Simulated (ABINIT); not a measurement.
# Run report: Si, single-point calculation (part 2 of 2)

Continued. System: Si (6 atoms in the cell). Method: Kohn-Sham DFT of a periodic cell, BLYP, JTH PAW PBE v2.0, no spin polarisation (ABINIT 10.8.3); cutoff 489.81 eV, 5×5×7 k-mesh, fermi-dirac of 0.05 eV. The structure was built on a prototype by a generator; it need not be a known phase.

Geometry of the input (Å; fractional positions):
```
2.8721  -5.9827  0.0000
2.8721  5.9827  0.0000
0.0000  0.0000  3.8469
Si 0.0111  0.4015  0.2500
Si 0.4015  0.0111  0.7500
Si 0.5985  0.9889  0.2500
Si 0.9889  0.5985  0.7500
Si 0.4440  0.5560  0.2500
Si 0.5560  0.4440  0.7500
```

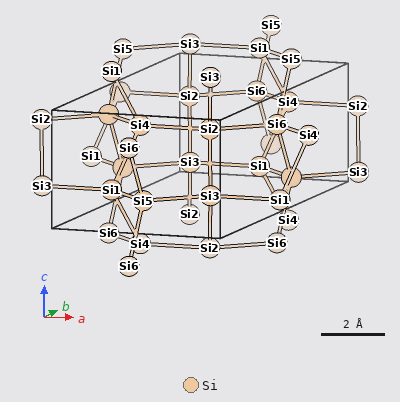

Fig. 1: The input geometry (ball-and-stick view of the cell 2 times as large as that of the calculation, set on its symmetry axes, seen slightly off an axis; neighbours outside the cell are drawn fainter; atoms are numbered from 1 in the order of the input). An atom can appear more than once, as a periodic image.

### Output, continued
```
   0.0000  0.0000  0.2857    1  1.09633E-11 kpt; spin; max resid(k); each band:
  1.10E-11 5.70E-15 1.14E-14 9.83E-15 5.14E-15 9.06E-15 3.02E-15 1.65E-15
  2.96E-15 3.74E-16 4.80E-15 2.43E-15 2.43E-15 3.28E-15 8.19E-15 4.03E-15
   0.2000  0.0000  0.2857    1  9.37767E-14 kpt; spin; max resid(k); each band:
  9.38E-14 7.60E-15 1.04E-14 8.57E-15 7.67E-15 7.77E-15 2.76E-15 1.63E-15
  1.41E-15 2.15E-15 4.10E-15 2.47E-15 4.75E-15 4.25E-15 6.74E-15 2.49E-15
   0.4000  0.0000  0.2857    1  8.85200E-08 kpt; spin; max resid(k); each band:
  7.65E-12 5.24E-14 7.94E-15 6.72E-15 8.22E-15 4.59E-15 1.09E-15 2.79E-15
  1.80E-15 2.74E-15 2.93E-15 2.42E-15 5.60E-15 5.49E-15 1.51E-14 8.85E-08
   0.2000  0.2000  0.2857    1  1.25233E-12 kpt; spin; max resid(k); each band:
  1.25E-12 9.44E-15 8.27E-15 6.31E-15 9.88E-15 4.61E-15 1.46E-15 1.76E-15
  1.86E-15 3.01E-15 2.26E-15 2.15E-15 4.46E-15 5.92E-15 6.16E-15 7.70E-15
   0.4000  0.2000  0.2857    1  7.62739E-13 kpt; spin; max resid(k); each band:
  1.61E-13 6.40E-14 2.60E-13 8.23E-15 8.40E-15 4.84E-15 1.62E-15 2.11E-15
  2.35E-15 1.92E-15 2.66E-15 2.54E-15 4.58E-15 5.97E-15 3.40E-15 7.63E-13
  -0.4000  0.2000  0.2857    1  5.98448E-12 kpt; spin; max resid(k); each band:
  5.98E-12 4.65E-15 1.01E-14 8.05E-15 7.51E-15 6.41E-15 1.12E-15 3.55E-15
  2.42E-15 2.23E-15 2.39E-15 4.61E-15 2.81E-15 4.90E-15 4.31E-15 6.85E-15
  -0.2000  0.2000  0.2857    1  1.15903E-10 kpt; spin; max resid(k); each band:
  1.16E-10 3.50E-14 1.17E-14 9.90E-15 5.26E-15 7.31E-15 2.86E-15 1.40E-15
  2.68E-15 5.30E-16 3.58E-15 2.32E-15 2.37E-15 2.31E-15 5.91E-15 2.11E-15
   0.4000  0.4000  0.2857    1  7.66248E-07 kpt; spin; max resid(k); each band:
  3.90E-14 8.62E-14 4.18E-14 8.42E-15 5.70E-15 5.19E-15 1.65E-15 3.58E-15
  2.14E-15 2.04E-15 3.08E-15 4.76E-15 3.42E-15 6.22E-15 9.01E-15 7.66E-07
  -0.4000  0.4000  0.2857    1  8.46910E-11 kpt; spin; max resid(k); each band:
  8.47E-11 5.02E-12 1.02E-14 7.38E-15 5.70E-15 1.83E-15 5.44E-15 2.94E-15
  2.39E-15 1.57E-15 4.96E-15 1.87E-15 2.83E-15 1.43E-15 5.56E-15 9.24E-15
   0.0000  0.0000  0.4286    1  9.42515E-13 kpt; spin; max resid(k); each band:
  9.43E-13 1.20E-13 1.17E-14 7.65E-15 8.30E-15 1.06E-14 1.34E-15 3.59E-15
  4.13E-15 4.52E-15 2.87E-15 2.17E-15 1.55E-15 2.56E-15 1.23E-14 5.32E-15
   0.2000  0.0000  0.4286    1  3.78376E-13 kpt; spin; max resid(k); each band:
  3.78E-13 5.14E-14 8.95E-15 8.34E-15 8.06E-15 8.25E-15 2.31E-15 2.31E-15
  3.02E-15 3.47E-15 3.55E-15 3.41E-15 3.41E-15 6.31E-15 3.67E-15 1.59E-14
   0.4000  0.0000  0.4286    1  6.23632E-14 kpt; spin; max resid(k); each band:
  6.24E-14 5.63E-15 3.76E-14 8.53E-15 6.33E-15 5.69E-15 2.17E-15 2.79E-15
  3.17E-15 2.31E-15 2.62E-15 2.31E-15 5.50E-15 6.52E-15 3.87E-15 7.22E-15
   0.2000  0.2000  0.4286    1  1.09328E-14 kpt; spin; max resid(k); each band:
  1.09E-14 5.54E-15 9.82E-15 7.97E-15 9.22E-15 6.15E-15 2.59E-15 2.98E-15
  3.75E-15 3.00E-15 2.53E-15 1.97E-15 5.42E-15 7.04E-15 3.98E-15 4.24E-15
   0.4000  0.2000  0.4286    1  9.34249E-13 kpt; spin; max resid(k); each band:
  6.20E-15 7.00E-15 7.91E-14 8.43E-15 5.64E-15 5.62E-15 2.26E-15 3.18E-15
  2.17E-15 2.47E-15 2.37E-15 2.58E-15 5.44E-15 6.16E-15 5.76E-15 9.34E-13
  -0.4000  0.2000  0.4286    1  3.35889E-12 kpt; spin; max resid(k); each band:
  3.36E-12 5.12E-15 1.00E-14 7.79E-15 6.83E-15 6.70E-15 1.53E-15 3.81E-15
  2.19E-15 4.25E-15 3.20E-15 3.57E-15 3.48E-15 3.82E-15 3.60E-15 7.19E-15
  -0.2000  0.2000  0.4286    1  2.89207E-13 kpt; spin; max resid(k); each band:
  2.89E-13 1.76E-13 9.40E-15 7.99E-15 7.67E-15 8.56E-15 1.41E-15 3.26E-15
  4.07E-15 3.83E-15 2.51E-15 2.21E-15 1.71E-15 3.46E-15 5.41E-15 2.25E-15
   0.4000  0.4000  0.4286    1  4.33898E-14 kpt; spin; max resid(k); each band:
  6.87E-15 4.34E-14 9.11E-15 7.40E-15 1.00E-14 6.33E-15 2.56E-15 1.98E-15
  3.52E-15 3.12E-15 4.47E-15 3.25E-15 2.49E-15 4.53E-15 2.88E-15 4.37E-15
  -0.4000  0.4000  0.4286    1  5.12810E-06 kpt; spin; max resid(k); each band:
  2.80E-14 4.73E-15 7.51E-15 6.94E-15 9.00E-15 7.70E-15 2.91E-15 2.12E-15
  3.74E-15 3.99E-15 2.83E-15 2.56E-15 2.76E-15 3.11E-15 4.13E-15 5.13E-06
 reduced coordinates (array xred) for    6 atoms
       0.011119999991      0.401479999728      0.249999999662
       0.401479999728      0.011119999991      0.749999999662
       0.598519999592      0.988879999329      0.249999999662
       0.988879999329      0.598519999592      0.749999999662
       0.443979999699      0.556019999620      0.249999999662
       0.556019999620      0.443979999699      0.749999999662
 rms dE/dt=  9.6993E-03; max dE/dt=  1.4686E-02; dE/dt below (all hartree)
    1      -0.005077754687      0.013486665497     -0.000000000000
    2       0.013486665497     -0.005077754687      0.000000000000
    3      -0.013486665497      0.005077754687      0.000000000000
    4       0.005077754687     -0.013486665497      0.000000000000
    5      -0.014685854902      0.014685854902      0.000000000000
    6       0.014685854902     -0.014685854902      0.000000000000

 cartesian coordinates (angstrom) at end:
    1      1.18503671119234     2.33541848122566     0.96172749869931
    2      1.18503671119234    -2.33541848122566     2.88518249869931
    3      4.55920328489994     2.33541848122566     0.96172749869931
    4      4.55920328489994    -2.33541848122566     2.88518249869931
    5      2.87211999804614     0.67030506872604     0.96172749869931
    6      2.87211999804614    -0.67030506872604     2.88518249869931

 cartesian forces (hartree/bohr) at end:
    1     -0.00077465495287    -0.00082101883994     0.00000000000000
    2     -0.00077465495287     0.00082101883994    -0.00000000000000
    3      0.00077465495287    -0.00082101883994    -0.00000000000000
    4      0.00077465495287     0.00082101883994    -0.00000000000000
    5      0.00000000000000    -0.00129897550645     0.00000000000000
    6     -0.00000000000000     0.00129897550645     0.00000000000000
 frms,max,avg= 6.8602412E-04 1.2989755E-03   0.000E+00  0.000E+00  0.000E+00 h/b

 cartesian forces (eV/Angstrom) at end:
    1     -0.03983435928438    -0.04221848621528     0.00000000000000
    2     -0.03983435928438     0.04221848621528    -0.00000000000000
    3      0.03983435928438    -0.04221848621528    -0.00000000000000
    4      0.03983435928438     0.04221848621528    -0.00000000000000
    5      0.00000000000000    -0.06679600618828     0.00000000000000
    6     -0.00000000000000     0.06679600618828     0.00000000000000
 frms,max,avg= 3.5276779E-02 6.6796006E-02   0.000E+00  0.000E+00  0.000E+00 e/A
 length scales=  1.889726125908  1.889726125908  1.889726125908 bohr
              =  1.000000000000  1.000000000000  1.000000000000 angstroms
 Fermi (or HOMO) energy (eV) =   5.08998   Average Vxc (eV)=  -8.33278
 Eigenvalues (   eV  ) for nkpt=  36  k points:
 kpt#   1, nband= 16, wtk=  0.00571, kpt=  0.0000  0.0000  0.0000 (reduced coord)
  -7.03643   -4.06357   -3.25661   -3.01905   -1.31000   -0.00115    2.05725    2.66594
   3.93875    4.07191    4.65500    4.77879    5.42271    6.87310    7.01870    7.46552
 kpt#   2, nband= 16, wtk=  0.02286, kpt=  0.2000  0.0000  0.0000 (reduced coord)
  -6.86143   -4.42774   -3.93656   -2.64907   -0.32375   -0.03706    2.20219    2.77405
   3.68625    3.95780    4.24105    4.43100    5.68035    6.64316    7.23009    7.61505
 kpt#   3, nband= 16, wtk=  0.02286, kpt=  0.4000  0.0000  0.0000 (reduced coord)
  -6.38006   -5.32714   -4.31609   -2.24643    0.00983    1.51085    1.83516    2.58188
   3.40831    3.48796    4.10477    4.15317    6.09079    6.56213    6.78951    7.26482
 kpt#   4, nband= 16, wtk=  0.01143, kpt=  0.2000  0.2000  0.0000 (reduced coord)
  -6.47771   -5.10749   -4.33225   -2.36824   -0.32516    1.56406    2.50074    2.58260
   3.16894    3.68711    3.94795    4.03658    6.16419    6.22999    7.23895    7.38689
 kpt#   5, nband= 16, wtk=  0.02286, kpt=  0.4000  0.2000  0.0000 (reduced coord)
  -6.10816   -5.72471   -4.40305   -1.76792   -0.11603    1.45614    1.95785    2.80019
   3.15889    3.36115    3.52952    4.12607    6.28678    6.69815    6.95579    7.39173
 kpt#   6, nband= 16, wtk=  0.02286, kpt= -0.4000  0.2000  0.0000 (reduced coord)
  -6.64392   -5.20241   -3.93618   -1.69058   -0.44247    0.61529    1.70512    2.40171
   3.47548    3.48984    3.70006    4.47424    5.70104    7.05000    7.13723    8.00915
 kpt#   7, nband= 16, wtk=  0.01143, kpt= -0.2000  0.2000  0.0000 (reduced coord)
  -6.92270   -4.75126   -3.30094   -2.20686   -1.24317    0.26481    2.16164    2.46789
   3.40544    3.77327    3.82984    4.76385    5.45580    7.17864    7.91208    7.97266
 kpt#   8, nband= 16, wtk=  0.01143, kpt=  0.4000  0.4000  0.0000 (reduced coord)
  -6.40758   -5.64891   -3.97308   -0.81215   -0.67872    0.71200    1.58606    2.55806
   2.63854    3.10900    3.81899    4.47320    5.69341    6.87510    7.65569    8.29706
 kpt#   9, nband= 16, wtk=  0.01143, kpt= -0.4000  0.4000  0.0000 (reduced coord)
  -6.64822   -5.48741   -3.36709   -1.65209   -0.43974    0.88543    1.22433    2.42161
   2.69035    3.26234    3.40997    4.74021    5.39724    7.11573    8.40549    8.49827
 kpt#  10, nband= 16, wtk=  0.01143, kpt=  0.0000  0.0000  0.1429 (reduced coord)
  -6.85993   -3.88033   -3.09430   -3.07608   -1.23425    0.06397    1.24894    2.58128
   2.86768    3.54806    3.76870    4.47298    6.70226    6.83606    7.40685    7.72193
 kpt#  11, nband= 16, wtk=  0.04571, kpt=  0.2000  0.0000  0.1429 (reduced coord)
  -6.68525   -4.26266   -3.76846   -2.72089   -0.28538    0.02440    1.40927    2.33975
   2.93131    3.58859    3.80201    4.01066    6.73718    6.98912    7.51596    7.60265
 kpt#  12, nband= 16, wtk=  0.04571, kpt=  0.4000  0.0000  0.1429 (reduced coord)
  -6.20435   -5.15647   -4.15949   -2.31157   -0.12624    1.31712    1.58289    2.12998
   2.81692    2.94100    3.74879    3.92636    6.47207    7.35607    7.57926    7.80011
 kpt#  13, nband= 16, wtk=  0.02286, kpt=  0.2000  0.2000  0.1429 (reduced coord)
  -6.30119   -4.93787   -4.16829   -2.45754   -0.32249    1.43626    1.70003    2.02821
   2.78243    3.47811    3.60648    3.82493    6.32894    6.95603    7.49750    8.06996
 kpt#  14, nband= 16, wtk=  0.04571, kpt=  0.4000  0.2000  0.1429 (reduced coord)
  -5.93441   -5.55304   -4.25159   -1.85023   -0.27413    1.30376    1.68952    2.29093
   2.36703    3.03758    3.60691    3.86082    6.74979    7.02416    7.53644    8.06461
 kpt#  15, nband= 16, wtk=  0.04571, kpt= -0.4000  0.2000  0.1429 (reduced coord)
  -6.47018   -5.04218   -3.77926   -1.78465   -0.45674    0.58904    1.45901    1.66810
   2.68218    3.42181    3.57722    3.92043    6.82982    7.17060    7.48070    8.25326
 kpt#  16, nband= 16, wtk=  0.02286, kpt= -0.2000  0.2000  0.1429 (reduced coord)
  -6.74748   -4.60201   -3.12016   -2.29783   -1.14972    0.30800    1.34641    2.03238
   2.79312    3.50210    3.66337    4.16344    6.54611    7.11592    7.38455    7.85769
 kpt#  17, nband= 16, wtk=  0.02286, kpt=  0.4000  0.4000  0.1429 (reduced coord)
  -6.23669   -5.48491   -3.81624   -0.92925   -0.81539    0.75286    1.26869    1.81156
   2.53313    2.85159    3.49271    3.97895    6.83607    7.46183    7.82778    8.14779
 kpt#  18, nband= 16, wtk=  0.02286, kpt= -0.4000  0.4000  0.1429 (reduced coord)
  -6.47623   -5.33134   -3.18590   -1.71558   -0.52548    0.84377    0.87606    1.80011
   2.52239    2.74671    3.53062    3.98101    6.53732    7.62337    7.90837    8.31928
 kpt#  19, nband= 16, wtk=  0.01143, kpt=  0.0000  0.0000  0.2857 (reduced coord)
  -6.34002   -3.54392   -3.33944   -2.54336   -1.11760    0.03908    0.53636    1.32459
   2.09876    2.52532    2.68231    3.89756    6.29721    7.66441    8.03445    8.32458
 kpt#  20, nband= 16, wtk=  0.04571, kpt=  0.2000  0.0000  0.2857 (reduced coord)
  -6.16667   -3.86308   -3.33878   -3.02605   -0.45260   -0.02705    0.67432    1.35995
   1.95877    2.86658    3.08908    3.61598    6.71012    7.24184    7.87704    8.35065
 kpt#  21, nband= 16, wtk=  0.04571, kpt=  0.4000  0.0000  0.2857 (reduced coord)
  -5.68800   -4.66465   -3.75651   -2.72139   -0.79377    0.40766    0.93148    1.87609
   2.53291    2.75650    3.07395    3.73643    6.59454    6.91683    7.69064    8.15396
 kpt#  22, nband= 16, wtk=  0.02286, kpt=  0.2000  0.2000  0.2857 (reduced coord)
  -5.78116   -4.44954   -3.71925   -2.93717   -0.68501    0.51920    0.86052    1.39500
   2.58245    3.05952    3.30594    3.57462    6.55333    6.74838    7.35408    8.12349
 kpt#  23, nband= 16, wtk=  0.04571, kpt=  0.4000  0.2000  0.2857 (reduced coord)
  -5.42739   -5.05612   -3.86542   -2.32511   -1.01841    0.36194    1.19405    1.84419
   2.34714    2.83906    3.19242    3.84056    6.44805    6.57311    7.53847    7.99445
 kpt#  24, nband= 16, wtk=  0.04571, kpt= -0.4000  0.2000  0.2857 (reduced coord)
  -5.96241   -4.61778   -3.38531   -2.22911   -0.90293    0.20829    0.94705    1.16485
   2.32052    2.78431    3.27918    3.39047    6.72343    7.23207    7.37263    7.89712
 kpt#  25, nband= 16, wtk=  0.02286, kpt= -0.2000  0.2000  0.2857 (reduced coord)
  -6.23321   -4.26677   -2.69491   -2.58598   -1.06665    0.17151    0.70624    0.84062
   2.30312    2.55861    3.03992    3.78897    6.36224    6.81851    7.55311    8.38421
 kpt#  26, nband= 16, wtk=  0.02286, kpt=  0.4000  0.4000  0.2857 (reduced coord)
  -5.74212   -5.03052   -3.41381   -1.55050   -1.47228    0.28193    0.86496    1.71148
   2.07511    2.88156    3.04563    3.52074    6.60127    7.06562    7.74380    8.16908
 kpt#  27, nband= 16, wtk=  0.02286, kpt= -0.4000  0.4000  0.2857 (reduced coord)
  -5.97663   -4.91831   -2.64952   -2.21502   -1.07854    0.30520    0.38823    1.42071
   2.18318    2.76916    3.22767    3.36815    6.50246    6.99552    7.60750    7.83605
 kpt#  28, nband= 16, wtk=  0.01143, kpt=  0.0000  0.0000  0.4286 (reduced coord)
  -5.51401   -4.48654   -2.48184   -1.69563   -1.50003   -0.66674    0.47228    1.08021
   1.16535    1.80423    2.39693    3.07376    6.53290    7.29621    8.92710    9.02940
 kpt#  29, nband= 16, wtk=  0.04571, kpt=  0.2000  0.0000  0.4286 (reduced coord)
  -5.34549   -4.34754   -2.86408   -2.60069   -1.13600   -0.83579    0.72986    1.39550
   1.73162    2.27251    2.45452    2.94405    7.18868    7.35740    7.91453    8.24744
 kpt#  30, nband= 16, wtk=  0.04571, kpt=  0.4000  0.0000  0.4286 (reduced coord)
  -4.87725   -4.08495   -3.69120   -3.24662   -1.44104   -0.82147    1.03964    1.76227
   2.45176    2.75373    3.02909    3.48381    6.31431    6.52405    7.15592    7.57811
 kpt#  31, nband= 16, wtk=  0.02286, kpt=  0.2000  0.2000  0.4286 (reduced coord)
  -4.95518   -3.96939   -3.66933   -3.29935   -1.33243   -0.80482    1.05253    1.54968
   2.24711    2.66593    3.06335    3.48511    6.73239    7.00598    7.27865    7.81195
 kpt#  32, nband= 16, wtk=  0.04571, kpt=  0.4000  0.2000  0.4286 (reduced coord)
  -4.66405   -4.36576   -3.67021   -3.21359   -1.58998   -0.90144    1.42527    2.04100
   2.38068    2.72006    2.98084    3.54954    6.17386    6.64550    7.08280    7.51547
 kpt#  33, nband= 16, wtk=  0.04571, kpt= -0.4000  0.2000  0.4286 (reduced coord)
  -5.18365   -4.44343   -3.10845   -2.51464   -1.58501   -0.85808    1.30263    1.42908
   2.19344    2.46010    2.71345    3.04304    6.45898    6.79704    7.36369    7.70608
 kpt#  34, nband= 16, wtk=  0.02286, kpt= -0.2000  0.2000  0.4286 (reduced coord)
  -5.42822   -4.51885   -2.64817   -1.73998   -1.73170   -0.66947    0.68387    0.90202
   1.69542    2.07267    2.56749    3.19321    6.74150    7.00386    7.81882    7.88706
 kpt#  35, nband= 16, wtk=  0.02286, kpt=  0.4000  0.4000  0.4286 (reduced coord)
  -5.02012   -4.58606   -3.16524   -2.52835   -1.79246   -0.89827    1.37388    1.91352
   2.24840    2.73641    2.88399    2.97624    6.20656    6.47808    7.08024    7.15434
 kpt#  36, nband= 16, wtk=  0.02286, kpt= -0.4000  0.4000  0.4286 (reduced coord)
  -5.23171   -4.65021   -2.77090   -2.16235   -1.78591   -0.67782    0.63182    1.23788
   2.24131    2.74394    2.98669    3.28888    5.96946    6.47460    7.07076    7.49837
 Total charge density [el/Bohr^3]
)     Maximum=    8.9187E-02  at reduced coord.    0.5139    0.4861    0.5500
)Next maximum=    8.9187E-02  at reduced coord.    0.4861    0.5139    0.0500
)     Minimum=   -2.8949E-02  at reduced coord.    0.5972    0.9861    0.2500
)Next minimum=   -2.8949E-02  at reduced coord.    0.9861    0.5972    0.7500
   Integrated=    2.4000E+01

--- !EnergyTerms
iteration_state     : {dtset: 1, }
comment             : Components of total free energy in Hartree
kinetic             :  9.09554152674297E+00
hartree             :  3.32044069304301E+00
xc                  : -1.43474173216192E+01
Ewald energy        : -2.27769192855042E+01
psp_core            :  7.63822138598698E-01
local_psp           : -1.11294592123952E+01
PAW spherical_terms :  1.13258542611828E+01
internal            : -2.37481371999511E+01
'-kT*entropy'       : -2.21497086656398E-06
total_energy        : -2.37481394149220E+01
total_energy_eV     : -6.46219794242848E+02
...

--- !EnergyTermsDC
iteration_state     : {dtset: 1, }
comment             : '"Double-counting" decomposition of free energy'
band_energy         : -1.24436145315223E-01
Ewald energy        : -2.27769192855042E+01
psp_core            :  7.63822138598698E-01
xc_dc               : -7.53720192785805E+00
PAW spherical_terms :  5.92660054901719E+00
internal            : -2.37481346710616E+01
'-kT*entropy'       : -2.21497086656398E-06
total_energy_dc     : -2.37481368860325E+01
total_energy_dc_eV  : -6.46219725428258E+02
...

--- !EnergyTermsWithPAWCore
iteration_state     : {dtset: 1, }
comment             : 'Components of total free energy, including PAW core contributions'
Total energy        : -1.74099964105093E+03
Total energy DC     : -1.74099963852204E+03
Total energy (eV)   : -4.73750136867510E+04
Total energy DC (eV): -4.73750136179364E+04
...

 Cartesian components of stress tensor (hartree/bohr^3)
  sigma(1 1)= -1.00294941E-04  sigma(3 2)=  0.00000000E+00
  sigma(2 2)= -8.69358166E-05  sigma(3 1)=  0.00000000E+00
  sigma(3 3)= -1.00400781E-04  sigma(2 1)=  0.00000000E+00

-Cartesian components of stress tensor (GPa)         [Pressure=  2.8208E+00 GPa]
- sigma(1 1)= -2.95077905E+00  sigma(3 2)=  0.00000000E+00
- sigma(2 2)= -2.55774003E+00  sigma(3 1)=  0.00000000E+00
- sigma(3 3)= -2.95389295E+00  sigma(2 1)=  0.00000000E+00

== END DATASET(S) ==============================================================
================================================================================

 -outvars: echo values of variables after computation  --------
            acell      1.8897261259E+00  1.8897261259E+00  1.8897261259E+00 Bohr
           etotal     -2.3748136886E+01
            fcart     -7.7465495287E-04 -8.2101883994E-04  1.3195416878E-28
                      -7.7465495287E-04  8.2101883994E-04 -4.8614693760E-29
                       7.7465495287E-04 -8.2101883994E-04 -9.0284431269E-29
                       7.7465495287E-04  8.2101883994E-04 -3.4724781257E-29
                       1.3299804130E-19 -1.2989755065E-03  2.0834868754E-29
                      -6.0717896466E-20  1.2989755065E-03  2.0834868754E-29
            rprim      2.8721200000E+00 -5.9827300000E+00  0.0000000000E+00
                       2.8721200000E+00  5.9827300000E+00  0.0000000000E+00
                       0.0000000000E+00  0.0000000000E+00  3.8469100000E+00
           strten     -1.0029494149E-04 -8.6935816629E-05 -1.0040078078E-04
                       0.0000000000E+00  0.0000000000E+00  0.0000000000E+00
           xangst      1.1850367112E+00  2.3354184812E+00  9.6172749870E-01
                       1.1850367112E+00 -2.3354184812E+00  2.8851824987E+00
                       4.5592032849E+00  2.3354184812E+00  9.6172749870E-01
                       4.5592032849E+00 -2.3354184812E+00  2.8851824987E+00
                       2.8721199980E+00  6.7030506873E-01  9.6172749870E-01
                       2.8721199980E+00 -6.7030506873E-01  2.8851824987E+00
             xred      1.1119999991E-02  4.0147999973E-01  2.4999999966E-01
                       4.0147999973E-01  1.1119999991E-02  7.4999999966E-01
                       5.9851999959E-01  9.8887999933E-01  2.4999999966E-01
                       9.8887999933E-01  5.9851999959E-01  7.4999999966E-01
                       4.4397999970E-01  5.5601999962E-01  2.4999999966E-01
                       5.5601999962E-01  4.4397999970E-01  7.4999999966E-01
 Calculation completed.
```

Timing: the BLYP single point behind this (6 atoms in its input) needed 58 s of wall time on 4 MPI ranks of Arm Neoverse V1. Command: `mpirun --bind-to none -np 4 abinit run.abi > log 2>&1`. The host was shared with other jobs.
